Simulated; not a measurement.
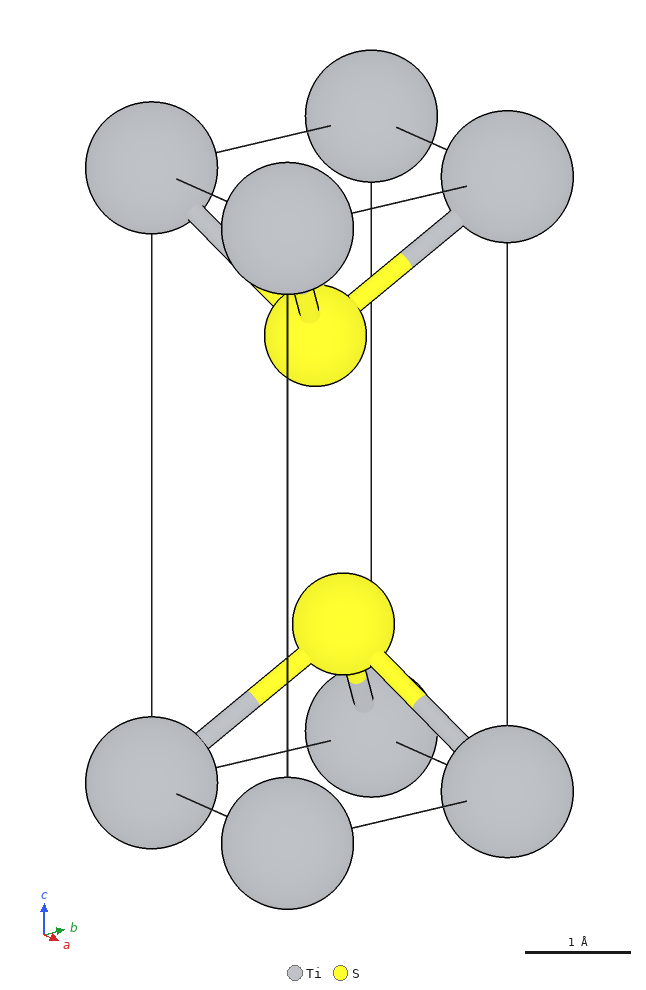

Crystal structure, ball-and-stick style, seen slightly off an axis. Lines trace the edges of the conventional unit cell. Cell: a = 3.42 Å, b = 3.42 Å, c = 5.97 Å, α = 90.00°, β = 90.00°, γ = 120.00°.

It derives from a structure type known for this compound. Earlier steps of the study, as a rule a relaxation of our own, may have changed the cell and positions, so they can lie some per cent off the listed ones. The program was used for an electronic-structure calculation on it.

Q: What is this?

A: The formula is TiS2. The atoms follow space group P-3m1 (No. 164); the Bravais lattice is primitive hexagonal. Type of structure: cadmium iodide (CdI₂, 1T) type. The cell holds 3 atoms (1 Ti, 2 S), Z = 1. Around each Ti lie six S in an octahedral arrangement at about 2.4 Å. About every S there are three Ti in a trigonal pyramidal arrangement at about 2.4 Å. Some metal-metal contacts may not be counted. The contacts within bonding distance build TiS2 layers parallel to (001).

Computational set-up: unnamed code, DFT r2SCAN, scalar-relativistic, plane waves, PAW, 500 eV cutoff, a 12×12×6 grid in reciprocal space, Gaussian smearing of 0.05 eV, no spin polarisation.

Q: Is the electronic structure metallic or gapped?

A: A semiconductor at this level, with a gap of 0.22 eV, indirect.

Q: Give the Bader charge of each element.

A: Ti +1.86 e; S -0.93 e.

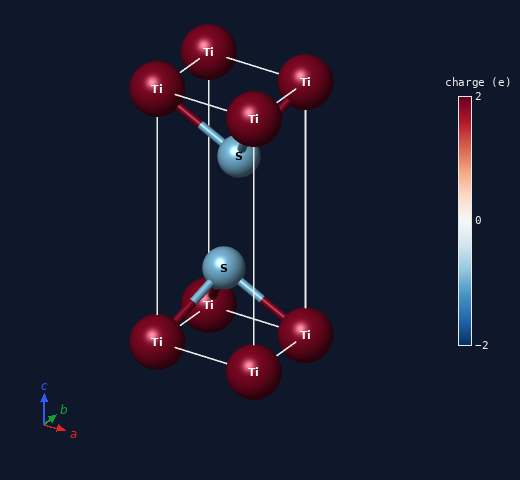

The atoms coloured by those charges. The run's cell of 3 atoms is drawn.

Q: Is the structure in equilibrium?

A: Yes. All forces vanish to within 0.01 eV/Å. The pressure is 0.0 GPa, close to zero.

Time and hardware: the r2SCAN single point behind this (3 atoms in its input) took 21 s (wall time) on 4 threads of Arm Neoverse V1, with a peak memory of 0.64 GiB. Launch command: `dft run input.yaml --threads 4 --pin off --max-ram 7168MiB --backend cpu --events-out ev --progress --plain --runs-dir out`. The host was shared with other jobs. The program was a development build.
